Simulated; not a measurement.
Consider SiTe2.

```yaml
crystal:
  lattice:
    - [3.49739, 3.48507, -0.04350]
    - [-0.00408, 3.44457, 3.54366]
    - [6.77449, -3.30122, 3.39764]
  atoms:
    - { symbol: Si, position: [0.54727, 0.73354, 0.67521] }
    - { symbol: Te, position: [0.72163, 0.11197, 0.94631] }
    - { symbol: Te, position: [0.27841, 0.88810, 0.05369] }
    - { symbol: Si, position: [0.45273, 0.26646, 0.32479] }
    - { symbol: Te, position: [0.78889, 0.60737, 0.31833] }
    - { symbol: Te, position: [0.21114, 0.39255, 0.68168] }
```

Space group P-1; started from the fluorite prototype, which need not be the ambient phase; changed on purpose from its base cell (shaken).

Method: DFT, PBEsol, plane waves, PAW.

Predict the valence pseudo-density and electron localisation function between the atoms.

Si–Te (2.87 Å): the density is about 0.32 e/Å³ at the midpoint; the ELF peaks at about 0.85 in the valence shell of Si, 0.9 Å from its nucleus, and is about 0.65 at the midpoint.

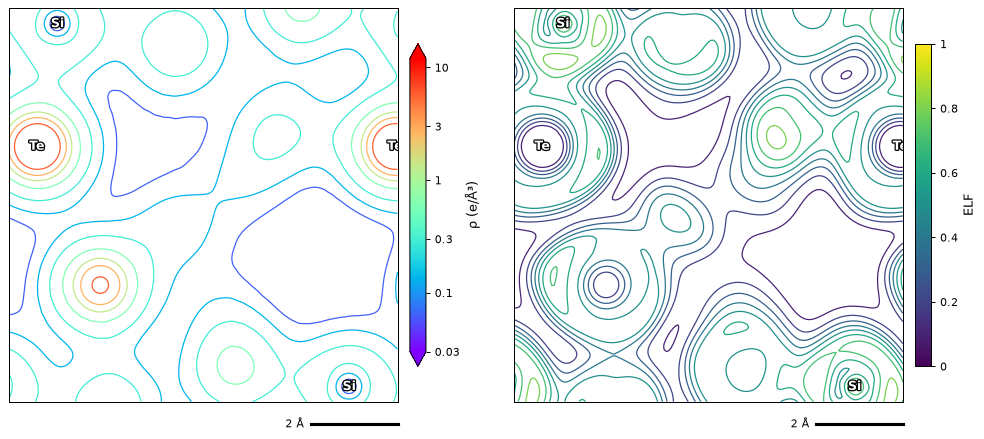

Computed valence pseudo-density and electron localisation function on the (11̄0) plane of the conventional cell, in this order. Atoms just off the plane (Te, 0.5 Å away and Si, 0.9 Å away) can leave unmarked features too.

In a PAW calculation such maps are meaningful between the atoms, not at the nuclei.

Timing: the PBEsol relaxation behind this (6 atoms in its input) took 4.3 min of wall time on 2 threads of Arm Neoverse V2, with a peak memory of 0.53 GiB. The command was `dft run input.yaml --threads 2 --pin off --max-ram 2211MiB --backend cpu --events-out ev --progress --plain --runs-dir out`. The host was shared, and the program was a development build.
